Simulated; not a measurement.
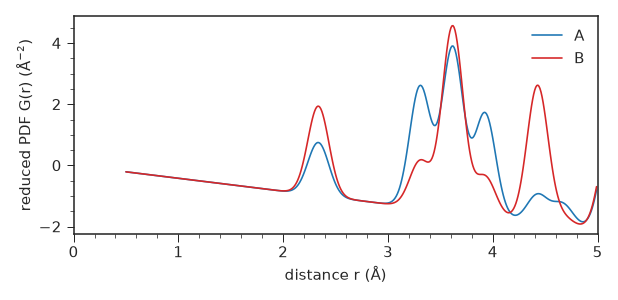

Two calculated pair distribution functions of the same structure of Rb₂PdCl₆, one with X-ray weights (atomic numbers) and one with neutron weights (tabulated coherent scattering lengths, natural isotope mix where the element has one), both with peak width σ = 0.10 Å. Basis of the simulation: coordinates from a relaxation with DFT, PAW plane waves, r2scan; the starting structure was generated, so it need not be a known form of this composition.

Which curve is the neutron PDF?

Curve A is the neutron PDF and B the X-ray PDF. The weight that changes most is that of Cl–Cl (first at 3.31 Å): 0.21 for X-rays, 0.55 for neutrons.

Give the weight with which each partial g(r) enters the total (Faber–Ziman weights, summing to 1).

```csv
pair,X-ray,neutron
Rb–Rb,0.11,0.03
Rb–Cl,0.31,0.27
Rb–Pd,0.14,0.03
Cl–Cl,0.21,0.55
Cl–Pd,0.19,0.11
Pd–Pd,0.04,0.01
```

Scattering lengths used: Rb 7.09 fm, Cl 9.58 fm, Pd 5.91 fm.

Time and hardware: the run behind this (9 atoms in its input) took 70 s (wall time) on 2 threads of Arm Neoverse V1. Command: `dft run input.yaml --threads 2 --pin off --max-ram 3584MiB --backend cpu --events-out ev --progress --plain --runs-dir out`. The host was shared with other jobs. The program was a development build.
